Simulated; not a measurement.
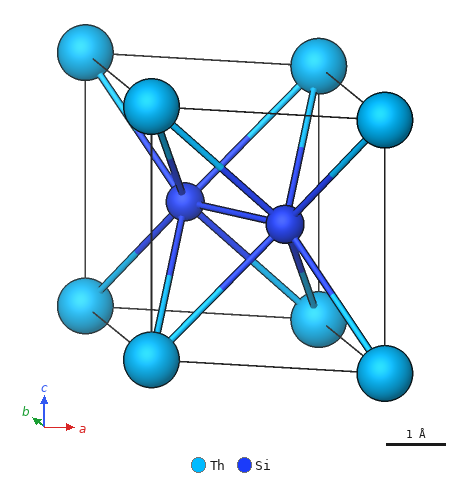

The crystal in a ball-and-stick representation, seen slightly off an axis. Lines trace the edges of the conventional unit cell.

Edges and angles: a = 4.13 Å, b = 4.13 Å, c = 4.47 Å, α = 90.00°, β = 90.00°, γ = 120.00°.

The bonds drawn are Si–Si up to 2.58 Å, Si–Th up to 4.12 Å (cut-off distances).

> Determine the stoichiometry.

ThSi$_{2}$. The cell holds 1 Th, 2 Si, counting shared atoms by their share.

> Space group?

P6/mmm (No. 191), with Th on 1a and Si on 2d.

> Which prototype does it follow?

AlB₂ type.

> How do the bonded atoms link up through the crystal?

The bonds build a three-dimensional framework.

Starting structure: a structure type known for this compound. Earlier steps of the study may have refined or changed the cell and positions. The program was used for an electronic-structure calculation on it.

At this level of theory the cell isn't at rest (stretched, at -11 GPa), so its distances can differ from those at equilibrium, the more so the softer the solid.

Time and hardware: the LDA single point behind this (3 atoms in its input) needed 1.5 s (wall time) on 4 threads (processor not recorded). Command: `dft run input.yaml --threads 4 --pin off --max-ram 4096MiB --backend cpu --events-out ev --progress --plain --runs-dir out`. The program was a development build.
